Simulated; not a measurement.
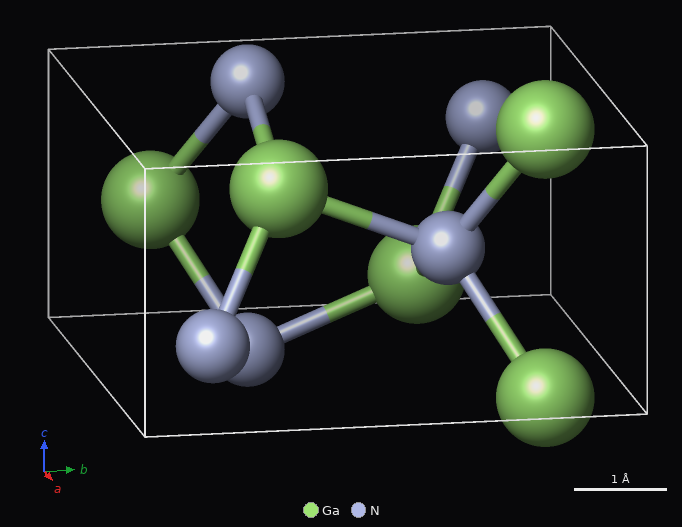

We look at a ball-and-stick model of the crystal slightly off an axis. The box is the conventional unit cell; atoms on or close to its faces, edges and corners are drawn wherever they repeat. Cell: a = 5.57 Å, b = 5.57 Å, c = 3.01 Å, α = 90.00°, β = 90.00°, γ = 90.00°.

The structure comes from a structure type filled with these elements by a generator (whether the compound takes this form wasn't checked). Earlier steps of the study may have refined or changed the cell and positions. It went into a calculation with the program.

> What is this?

The material is GaN. The lattice is primitive tetragonal and the space group P4_32_12 (No. 96). It has 8 atoms to the cell (4 Ga, 4 N). Ga is coordinated by four N at about 2.0 Å. N is coordinated by four Ga at about 2.0 Å. The bonds build a three-dimensional framework.

Results below were computed with an electronic-structure code, DFT PBE, scalar-relativistic, plane waves, PAW; the settings were a cutoff energy of 420 eV, a 6×6×10 sampling of the Brillouin zone, Gaussian smearing of 0.02 eV, no spin polarisation.

> Metal or not?

A semiconductor at this level, with a gap of 1.16 eV, indirect.

> What net charge does each kind of atom have (Bader)?

Ga +1.53 e; N -1.53 e.

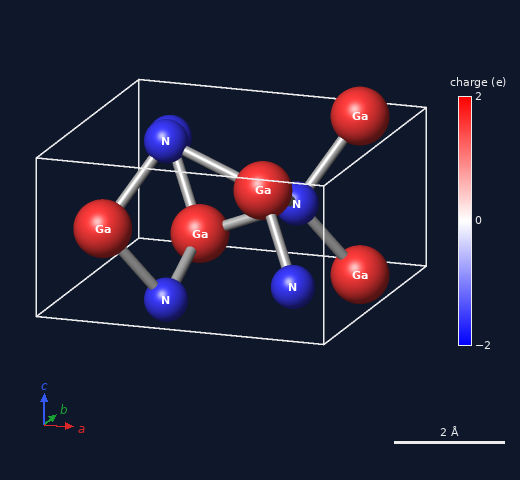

The atoms coloured by those charges. The run's cell of 8 atoms is drawn.

> Is the structure relaxed at this level of theory?

Yes. The largest force is 0.01 eV/Å. The pressure is 0.0 GPa, close to zero.

Time and hardware: the PBE single point behind this (8 atoms in its input) took 3.5 min of wall time on one thread of Arm Neoverse V2, with a peak memory of 0.63 GiB. The command was `dft run input.yaml --threads 1 --pin off --max-ram 2560MiB --backend cpu --events-out ev --progress --plain --runs-dir out`. The host was shared with other jobs. The program was a development build.
